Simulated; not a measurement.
# Band-structure calculation, with input and output: AlInAs2

System: AlInAs2 (4 atoms in the cell).
Method: DFT, r2SCAN, plane waves, PAW, no spin polarisation.

The structure was built on a prototype by a generator; it need not be a known phase. The geometry comes from this level: r2SCAN (a point of a series of strains). It belongs to a series of runs on one base structure; here: epitaxial_xy strain -5.7%.

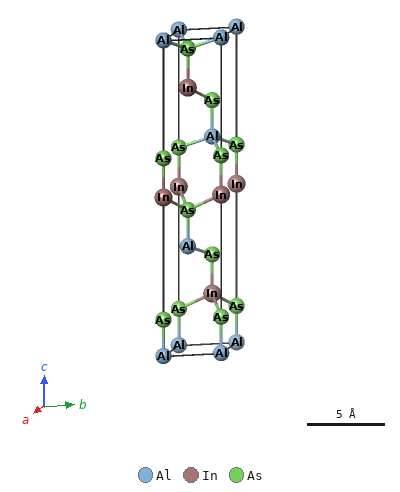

Figure 1. The structure (ball-and-stick view of the cell 3 times as large as that of the calculation, set on its symmetry axes, seen slightly off an axis).

Results in brief:

```csv
quantity,value
outcome,converged
space group (tolerance 0.01 Å),R3m (160)
electrons treated,46
free energy,−15882.9902 eV
Fermi energy,8.436 eV
gap on the k-point mesh,0.68 eV
pressure,6.42 GPa
largest force (length of the vector),0.003 eV/Å
hardware,"4 threads of an Arm (aarch64) CPU, shared host"
wall time,10 s (CPU time 39 s)
peak memory,0.63 GiB
```

Input file:
```yaml
crystal:
  lattice:
    - [1.9629708048, 1.1333217226, 7.0346463159]
    - [-1.9629708048, 1.1333217226, 7.0346463159]
    - [0.0, -2.2666434451, 7.0346463159]
  atoms:
    - { symbol: Al, position: [0.9984192112, -0.0015807888, -0.0015807888] }
    - { symbol: In, position: [0.4961413675, 0.4961413675, 0.4961413675] }
    - { symbol: As, position: [0.3721362491, 0.3721362491, 0.3721362491] }
    - { symbol: As, position: [0.8833031722, 0.8833031722, 0.8833031722] }
kpoints:
  mp_grid: { grid: [8, 8, 8] }
  band_path:
    path:
      - [0.0, 0.0, 0.0]
      - [-0.5, -0.5, -0.5]
      - [-0.5, -0.1874530622, -0.8125469378]
      - [-0.1874530622, 0.1874530622, -0.5]
      - [0.0, 0.0, -0.5]
      - [0.0, 0.3437265311, -0.3437265311]
      - [-0.3437265311, 0.0, -0.6562734689]
      - [-0.5, 0.0, -0.5]
    npoints: 1
hamiltonian:
  xc: r2scan
scf:
  occupations: { method: fixed }
  n_extra_bands: 5
output:
  forces: true
  stress: true
  eigenvalues: true
```

The program's output:
```
basis.fft_grid_basis auto: the FFT boxes are laid along the combinations [[1, 0, -1], [0, 1, -1], [0, 0, 1]] of the cell's own vectors, 3.926, 3.926 and 7.391 Å long. The dense box has 30×30×54 points. Along the cell's own vectors, as sized, it would have 54×54×54, 3.24 times as many. Of the 6 symmetry operations that the crystal satisfies within crystal.symmetry.tolerance (time reversal apart; of a slab, those that keep its plane) the dense box along the cell's own vectors carries 6, and the one as laid loses 4 of those. basis.fft_grid_basis: typed keeps the cell's own vectors: state it where this run's energies or levels are differenced outside the engine with another run's, or held beside a run that keeps those vectors.
scf.n_extra_bands = 5 over 23 filled bands (N_el = 46.0): the run solves 28 bands
Engine: dft, aarch64-unknown-linux-gnu
Pseudopotentials: kind: paw
Pseudopotential: Al, paw, valence charge 3, recommended cutoff 500 eV (meta_gga), Al.paw
Pseudopotential: In, paw, valence charge 13, recommended cutoff 500 eV (meta_gga), In.paw
Pseudopotential: As, paw, valence charge 15, recommended cutoff 500 eV (meta_gga), As.paw
Functional definition: r2SCAN
  parameter k0 = 0.174
  parameter k1 = 0.065
  parameter a1 = 4.9479
  exchange = r2scan_x(k0 = k0, k1 = k1, a1 = a1)
  correlation = r2scan_c
Crystal: 4 atoms, lattice volume = 93.899 Å³
Basis set: ecut = 500 eV, 2371 PW (Γ), FFT grids on a1−a3, a2−a3, a3, exchange–correlation on 120×120×216 points (64 copies of the dense FFT grid, shifted against one another)
Bands: 28, of which v1, the nominal top of the filled ones, is band 23 counted from 1 (22 counted from 0)
Symmetry: 6 space group operations
Space group: R3m (ITA 160), of the structure as read, at distance tolerance 4.5e-5 Å
k-points: 65 of 512 (time reversal used)
Non-local potential: Al, projectors of the file, l = 0: 2, l = 1: 2, l = 2: 1
Non-local potential: In, projectors of the file, l = 0: 2, l = 1: 2, l = 2: 2, l = 3: 2
Non-local potential: As, projectors of the file, l = 0: 2, l = 1: 2, l = 2: 3, l = 3: 1
PAW form: soft (Blöchl's): semilocal exchange-correlation on the pseudo side does not see the compensation charge
PAW frozen core: Al, regenerated for the run's functional (the file was generated under x = pbe(κ = 0.804, μ = 0.2195149727645171), c = pbe(β = 0.06672455060314922))
PAW frozen core: In, regenerated for the run's functional (the file was generated under x = pbe(κ = 0.804, μ = 0.2195149727645171), c = pbe(β = 0.06672455060314922))
PAW frozen core: As, regenerated for the run's functional (the file was generated under x = pbe(κ = 0.804, μ = 0.2195149727645171), c = pbe(β = 0.06672455060314922))
PAW one-centre angular grid: Al, 302 points (default); XC on 160 Gauss nodes
PAW one-centre angular grid: In, 590 points (default); XC on 289 of its mesh's 2783 points in the sphere
PAW one-centre angular grid: As, 590 points (default); XC on 160 Gauss nodes
Initial density: superposition of atomic densities (neutral atoms: chi_scale 0, normalization atom), corrected by the library's trained network
Initial wavefunctions: pseudopotential atomic-orbital guess
Functional: x = r2scan, c = r2scan; τ floored in thin density (d = 2e-4 eV/Å³)
SCF iter   1: F=—  HF=-15882.962971 eV  |F-HF|=—  |Δ(HF+E_count)|=         —  Δρ=5.63e-3  dr2=4.66e-2  dr2_τ=2.19e-2  ethr=1.77e-3  ⟨swp⟩=5.0  Hψ=7018  notcnv=0  defer=176
preconditioner: auto → Resta (q_TF=auto, 2.422 Å⁻¹)  ε∞=3.2  [insulator: Δε(μ)=0.780 eV  Ē_g=13.134 eV  n_scr=28 (ndim 8)  ℏωp=19.5 eV  f_vac=0.023  ε∞_Penn≈3.2]
SCF iter   2: F=—  HF=-15882.992276 eV  |F-HF|=—  |Δ(HF+E_count)|=   2.93e-2  Δρ=2.59e-3  dr2=1.03e-2  dr2_τ=1.17e-4  ethr=1.01e-4  ⟨swp⟩=3.0  Hψ=4073  notcnv=0  defer=195
SCF iter   3: F=—  HF=-15882.990277 eV  |F-HF|=—  |Δ(HF+E_count)|=   2.00e-3  Δρ=9.23e-4  dr2=1.24e-3  dr2_τ=1.66e-5  ethr=2.25e-5  ⟨swp⟩=3.2  Hψ=2712  notcnv=0  defer=195
SCF iter   4: F=—  HF=-15882.990128 eV  |F-HF|=—  |Δ(HF+E_count)|=   1.49e-4  Δρ=3.08e-4  dr2=7.89e-5  dr2_τ=2.11e-6  ethr=2.69e-6  ⟨swp⟩=2.2  Hψ=2588  notcnv=0  defer=195
SCF iter   5: F=—  HF=-15882.990151 eV  |F-HF|=—  |Δ(HF+E_count)|=   2.24e-5  Δρ=8.86e-5  dr2=1.03e-5  dr2_τ=1.49e-7  ethr=1.71e-7  ⟨swp⟩=2.8  Hψ=3033  notcnv=0  defer=182
SCF iter   6: F=—  HF=-15882.990154 eV  |F-HF|=—  |Δ(HF+E_count)|=   3.07e-6  Δρ=1.85e-5  dr2=5.44e-7  dr2_τ=1.11e-8  ethr=2.23e-8  ⟨swp⟩=2.0  Hψ=2368  notcnv=0  defer=191
SCF iter   7: F=-15882.990154 eV  HF=-15882.990154 eV  |F-HF|=1.51e-9  |Δ(HF+E_count)|=   2.15e-7  Δρ=6.89e-6  dr2=6.28e-8  dr2_τ=1.98e-9  ethr=2.17e-10  ⟨swp⟩=10.8  Hψ=10164  notcnv=0
SCF 1 converged in 7 iterations: F = -15882.990154 eV  dr2 = 6.28e-8
  greatest PAW one-centre occupation: 0.999 electrons in one spin orbital (limit 2), on the As atom at site 3 (counted from 0), in its partial waves of l = 2
NSCF: frozen V_eff on 8 k-points
SCF converged after 7 iterations
Free energy (F): -15882.990154 eV
Harris-Foulkes:  -15882.990154 eV  (|F-HF|=1.51e-9)
Internal energy: -15882.990154 eV  (E = F + TS)
E sigma→0 (E₀):  -15882.990154 eV
Fermi energy:    8.436000 eV
--- Per-component energies (eV) ---
  E_band       = -573.010004
  E_kinetic    = 477.928468
  E_local      = -5421.737936  (includes V_loc(G=0)·N_el)
  E_nonlocal   = -962.049148
  E_hartree    = 2751.481652
  E_xc         = -388.278502
  E_vxc        = -309.328470  (∫ρ·V_xc dr)
  E_paw        = -8354.300639  (= ΣΔE_a)
  E_vpaw       = 121.855529  (= ΣTr[D̂ρ^β])
  E_aug_tail   = -0.000005  (compensation charges beyond the density's cutoff)
  E_vtau       = 17.356998  (kinetic-family band-sum trace: ∫τ·v_τ [+ j·A + Jᵃ·Aᵃ] dr)
  E_ewald      = -3984.024667
  E_core_change = -2.009378  (= ΣΔE_core)
  E_smearing   = -0.000000  (= −TS)
  E_closure    = -0.000000  (closes the sum)
  Σ components = -15882.990154   (vs F -15882.990154, Δ=0.00e0)
--- Forces (eV/Å), atoms counted from 1 ---
  atom   1  Al    -0.00000000     0.00000000     0.00019840
  atom   2  In     0.00000000     0.00000000     0.00039504
  atom   3  As    -0.00000000    -0.00000000    -0.00325276
  atom   4  As     0.00000000     0.00000000     0.00274700
  max |Σ_I F_I| component: 8.77e-5 eV/Å
--- Stress (GPa, compression-positive) ---
        9.636354       0.000000       0.000000
        0.000000       9.636354      -0.000000
        0.000000      -0.000000      -0.004584
  P = ⅓ Tr σ = 6.4227 GPa (64.227 kbar)
--- Band table (eV; the first three rows and the last of 65) ---
  k-point 0: bands = ["-27.6384", "-27.6215", "-27.6215", "-27.5880", "-27.5880", "-27.3518", "-27.3446", "-27.3446", "-27.3244", "-27.3244", "-6.9646", "-6.9002", "-6.9002", "-6.7437", "-6.7437", "-4.8832", "-3.4736", "1.4045", "7.0260", "7.0260", "7.1512", "8.4360", "8.4360", "9.2008", "10.9410", "12.3284", "12.6460", "12.6460"]
  k-point 1: bands = ["-27.6382", "-27.6217", "-27.6215", "-27.5880", "-27.5877", "-27.3516", "-27.3447", "-27.3446", "-27.3244", "-27.3241", "-6.9812", "-6.9044", "-6.8884", "-6.7523", "-6.7419", "-4.7011", "-3.3388", "1.5594", "5.9435", "6.7990", "6.8189", "7.2502", "8.0888", "9.9485", "11.6191", "12.2589", "13.0200", "13.1409"]
  k-point 2: bands = ["-27.6378", "-27.6219", "-27.6216", "-27.5880", "-27.5869", "-27.3513", "-27.3448", "-27.3445", "-27.3244", "-27.3235", "-7.0440", "-6.8876", "-6.8640", "-6.7687", "-6.7332", "-4.2004", "-2.9876", "1.9422", "4.3616", "5.0792", "6.3521", "6.5788", "7.4221", "10.7572", "11.1605", "11.7351", "13.7839", "14.0411"]
  k-point 64: bands = ["-27.6384", "-27.6215", "-27.6215", "-27.5880", "-27.5880", "-27.3518", "-27.3446", "-27.3446", "-27.3244", "-27.3244", "-6.9667", "-6.9002", "-6.9002", "-6.7436", "-6.7436", "-4.3634", "-4.2478", "3.3463", "3.8435", "7.1257", "7.1257", "8.2150", "8.2150", "10.9684", "11.5084", "12.9293", "12.9856", "12.9856"]
```

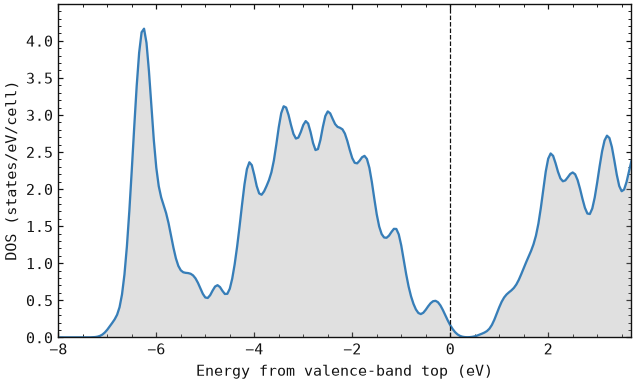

Figure 2. Density of states (the curve is built from the levels of the k mesh with Gaussians 0.3 eV wide, which also blur the band edges), with energies from the valence-band top. There is a gap of 0.68 eV on the k-point mesh. Small ripples come from the finite k-point mesh.
